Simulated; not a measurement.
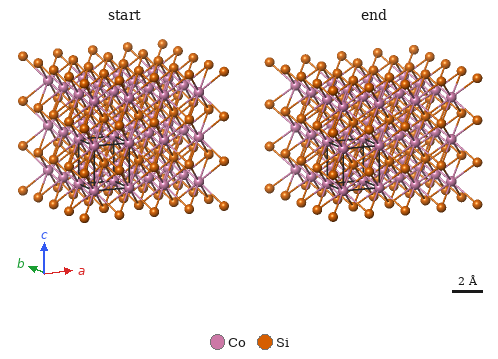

The structure of a crystal of CoSi (built on the CuAu (L1_0) type) before (left) and after (right) a relaxation, at one scale.

A ball-and-stick model of the cell of the calculation, repeated 3 × 3 × 2 with one cell outlined, seen slightly off an axis.

Case: large parallel starting moments.

These are results of an electronic-structure code, DFT PBE, scalar-relativistic, plane waves, PAW, not measurements. (plane-wave cutoff 420 eV; k-point mesh 16 × 16 × 14; occupations gaussian; smearing width 0.1 eV; collinear spin; cell and atoms relaxed; force threshold 0.01 eV/Å; at most 60 steps)

### Describe what moved and what it gained.

No atom moves by more than 0.005 Å relative to the cell. Cell: a = b 2.617 → 2.704 Å (+3.3 %), c 3.136 → 2.945 Å (−6.1 %). Volume +0.3 %. Some distances before and after: Co–Si 2.425 → 2.413 Å. The space group stays P4/mmm (No. 123). Over 5 accepted moves (9 points after the start) the energy falls by 7.0 meV per atom. All forces vanish by symmetry, so only the cell relaxes. The pressure goes from 0.24 to 0.00 GPa. The line search rejected the trial steps at points 3, 5 of the run, counted from 0. The SCF was repeated twice at an unchanged geometry on a basis and grid sized afresh for the cell, which shifted the energy by 0.3 meV per atom at most. The program noted that the starting moments weren't kept. The run took 3.5 min on 1 thread of Arm Neoverse V1, with other jobs on the host, peak memory 0.5 GiB.
